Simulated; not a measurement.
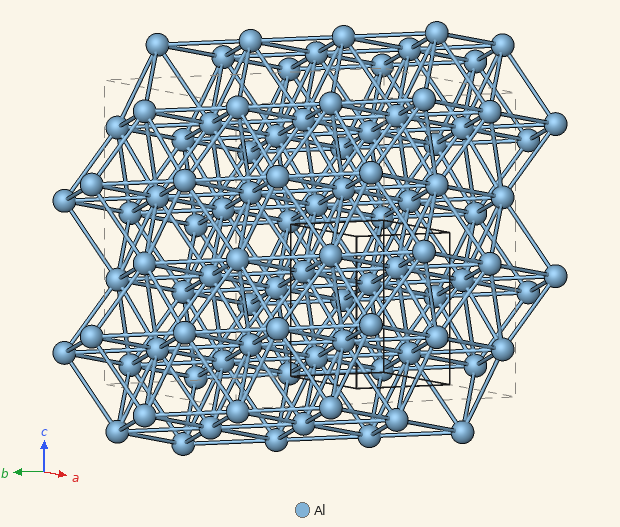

Al (space group P6_3/mmc, No. 194). Coordinates: the end point of a relaxation with the program, DFT, r2SCAN, plane waves (500 eV) with PAW, scalar-relativistic; the starting structure was generated, so it need not be a known form of this composition.

Bonds are taken as Al–Al below 3.2 Å. Simplification: prune 0- and 1-connected atoms, fold 2-connected ones into links.

### What kind of net remains, and which atoms are its nodes?

A uninodal 12-connected, three-periodic net: Al is a 12-connected node.

### Does the net have a name?

It is the hcp net, known from hexagonal close packing.

### Is the net interpenetrated?

It is a single net, without interpenetration.

### Give the first eight terms of the coordination sequence (nodes one, two, three … edges away).

Al: 12, 44, 96, 170, 264, 380, 516, 674.

The r2SCAN relaxation behind this (2 atoms in its input) took 19 s (wall time) on one thread of Intel Xeon Platinum 8259CL (Skylake/Cascade Lake). The host was shared, and the program was a development build.
